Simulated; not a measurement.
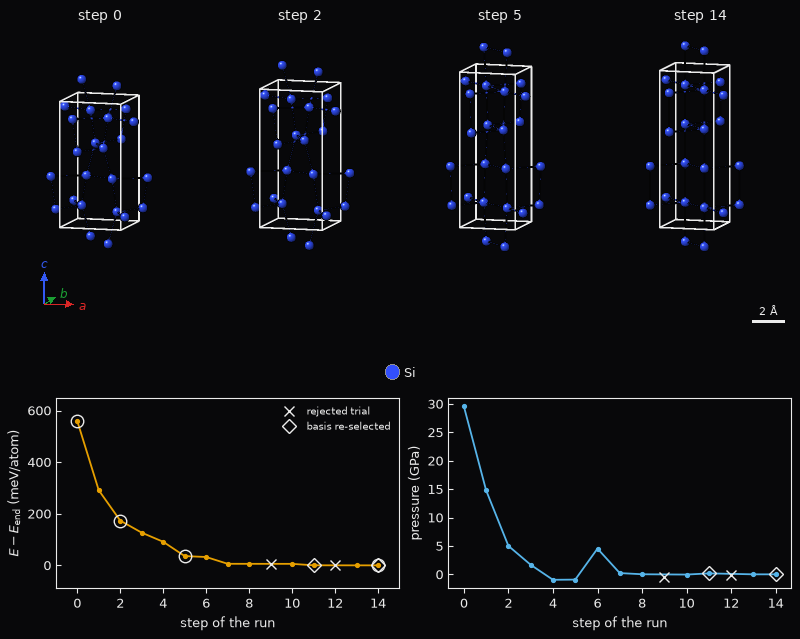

Frames of a relaxation of a crystal of Si (a generated structure, set up in I4_122) (coarse preliminary run), marked on the history of the run. A ball-and-stick model of the conventional cell (2 times the calculation's cell), seen slightly off an axis. Lengths and directions refer to the drawn axes.

All numbers below come from an electronic-structure code, DFT PBE, scalar-relativistic, plane waves, PAW. Set-up: plane-wave cutoff 420 eV; k-point mesh 6 × 6 × 6; occupations gaussian; smearing width 0.1 eV; no spin polarisation; cell and atoms relaxed; force threshold 0.04 eV/Å; at most 70 steps.

> What happens along the run?

The largest moves relative to the cell, 0.40 Å, are those of Si atoms. The volume changes by −2.3 %, with a = b 4.056 → 3.594 Å (−11.4 %), c 8.090 → 10.067 Å (+24.4 %). Near-neighbour distances that change, for instance: Si–Si 3.565 → 2.541 Å, Si–Si 3.010 → 3.576 Å, Si–Si 2.121 → 2.517 Å, Si–Si 2.319 → 2.541 Å. New near contacts form: Si–Si (3.56 → 2.54 Å). Bond angles that change, for instance: Si–Si–Si 122.0° → 90.0°, Si–Si–Si 155.4° → 180.0°, Si–Si–Si 106.8° → 90.0°. The space group (tolerance 0.01 Å) goes from I4_122 (No. 98) to P4/mmm (No. 123). Over 10 accepted moves (14 points after the start) the energy falls by 560 meV per atom. Largest force component: 0.66 eV/Å at the start, under 0.0001 eV/Å at the end. The pressure goes from 29.56 to 0.02 GPa. The line search rejected the trial steps at points 9, 12 of the run, counted from 0. At 2 points the geometry stayed and the basis and grid were re-selected for the new cell (energy shift of 5.6 meV per atom at most each time). Energy changes below include the shifts from bases selected anew. From step 0 to 2: volume +15.2 %, energy −386 meV per atom. From step 2 to 5: Si atoms move most (0.28 Å), volume −12.2 %, energy −138 meV per atom. From step 5 to 14: Si atoms move most (0.12 Å), volume −3.4 %, energy −35.9 meV per atom.

```json
{"step": "0", "E − E(0), meV/atom": "0.00", "largest force component, eV/Å": "0.6557", "pressure, GPa": "29.56", "volume, Å³/atom": "16.638", "note": ""}
{"step": "1", "E − E(0), meV/atom": "-268.61", "largest force component, eV/Å": "0.1145", "pressure, GPa": "14.77", "volume, Å³/atom": "17.979", "note": ""}
{"step": "2", "E − E(0), meV/atom": "-386.46", "largest force component, eV/Å": "0.1000", "pressure, GPa": "5.02", "volume, Å³/atom": "19.174", "note": ""}
{"step": "3", "E − E(0), meV/atom": "-433.26", "largest force component, eV/Å": "0.1562", "pressure, GPa": "1.70", "volume, Å³/atom": "18.842", "note": ""}
{"step": "4", "E − E(0), meV/atom": "-468.57", "largest force component, eV/Å": "0.2104", "pressure, GPa": "-0.94", "volume, Å³/atom": "18.033", "note": ""}
{"step": "5", "E − E(0), meV/atom": "-524.03", "largest force component, eV/Å": "0.4891", "pressure, GPa": "-0.91", "volume, Å³/atom": "16.825", "note": ""}
{"step": "6", "E − E(0), meV/atom": "-527.60", "largest force component, eV/Å": "0.0784", "pressure, GPa": "4.55", "volume, Å³/atom": "15.610", "note": ""}
{"step": "7", "E − E(0), meV/atom": "-553.93", "largest force component, eV/Å": "0.0035", "pressure, GPa": "0.24", "volume, Å³/atom": "16.179", "note": ""}
{"step": "8", "E − E(0), meV/atom": "-554.07", "largest force component, eV/Å": "0.0001", "pressure, GPa": "0.03", "volume, Å³/atom": "16.212", "note": ""}
{"step": "9", "E − E(0), meV/atom": "-553.50", "largest force component, eV/Å": "0.0181", "pressure, GPa": "-0.38", "volume, Å³/atom": "16.279", "note": "rejected"}
{"step": "10", "E − E(0), meV/atom": "-554.15", "largest force component, eV/Å": "0.0004", "pressure, GPa": "-0.02", "volume, Å³/atom": "16.221", "note": ""}
{"step": "11", "E − E(0), meV/atom": "-559.75", "largest force component, eV/Å": "0.0004", "pressure, GPa": "0.19", "volume, Å³/atom": "16.221", "note": "same geometry, new basis"}
{"step": "12", "E − E(0), meV/atom": "-559.57", "largest force component, eV/Å": "0.0029", "pressure, GPa": "-0.03", "volume, Å³/atom": "16.257", "note": "rejected"}
{"step": "13", "E − E(0), meV/atom": "-559.95", "largest force component, eV/Å": "0.0001", "pressure, GPa": "0.02", "volume, Å³/atom": "16.250", "note": ""}
{"step": "14", "E − E(0), meV/atom": "-559.96", "largest force component, eV/Å": "0.0001", "pressure, GPa": "0.02", "volume, Å³/atom": "16.250", "note": "same geometry, new basis"}
```

Timing: the PBE cell relaxation behind this (4 atoms in its input) needed 46 s (wall time) on one thread of Arm Neoverse V2, with a peak memory of 0.35 GiB. Command: `dft run input.yaml --threads 1 --pin off --max-ram 2560MiB --backend cpu --events-out ev --progress --plain --runs-dir out`. The host was shared, so the time is rough. The program was a development build.
